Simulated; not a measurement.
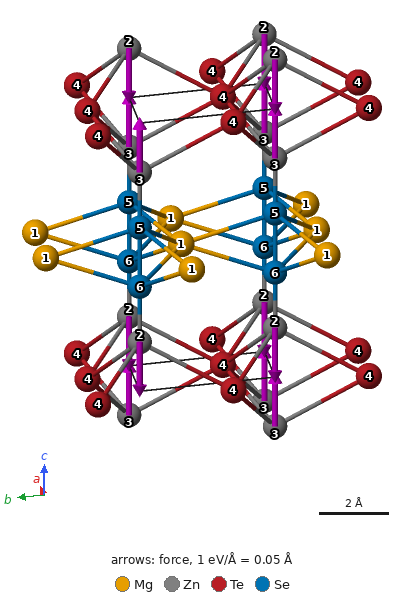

Starting geometry of crystalline MgZn2TeSe2 (a generated structure, set up in P-6m2) (coarse preliminary run) with the computed forces as purple arrows. Style: ball-and-stick. Shown: the cell of the calculation, from a free direction.

The calculation used DFT PBE, scalar-relativistic, plane waves, PAW. Set-up: plane-wave cutoff 420 eV; k-point mesh 6 × 6 × 2; occupations gaussian; smearing width 0.1 eV; no spin polarisation; cell and atoms relaxed; force threshold 0.04 eV/Å; at most 70 steps.

What follows when this structure is relaxed?

It isn't relaxed: the largest force vector, on Zn atoms, is 32.54 eV/Å. The final displacements follow the starting forces only in part (cosine between the two patterns 0.77). The energy falls by 25.188 eV per cell of the calculation in 11 accepted moves (13 points after the start). The largest force component goes from 33 to 0.013 eV/Å. The pressure goes from 55.49 to −0.05 GPa. At 2 points the geometry stayed and the basis and grid were re-selected for the new cell (energy shift of 0.213 eV per cell of the calculation at most each time). The largest moves relative to the cell, 0.46 Å, are those of Zn2 and Zn3. Zn3 goes along +c. By element the largest moves are Zn 0.46 Å, Se 0.34 Å. Mg and Te stay in place. The volume changes by +3.5 %, with a = b 4.724 → 4.144 Å (−12.3 %), c 7.879 → 10.594 Å (+34.5 %). Among the contacts that change: Se5–Se6 1.735 → 3.014 Å, Zn2–Se6 1.627 → 2.307 Å, Zn2–Te4 3.086 → 2.815 Å, Mg1–Se5 2.862 → 2.828 Å. Among the angles between lasting bonds that change: Se5–Mg1–Se5 111.2° → 94.2°, Mg1–Se5–Mg1 111.2° → 94.2°, Mg1–Se5–Zn3 107.6° → 122.2°. The space group stays P-6m2 (No. 187).

Limits of the set-up: the k-point mesh may be coarse for a cell with partly filled bands.

Time and hardware: the PBE cell relaxation behind this (6 atoms in its input) took 2.5 min (wall time) on one thread of Intel Xeon Platinum 8375C (Ice Lake), with a peak memory of 0.51 GiB. Launch command: `dft run input.yaml --threads 1 --pin off --max-ram 2560MiB --backend cpu --events-out ev --progress --plain --runs-dir out`. The host was shared with other jobs. The program was a development build.
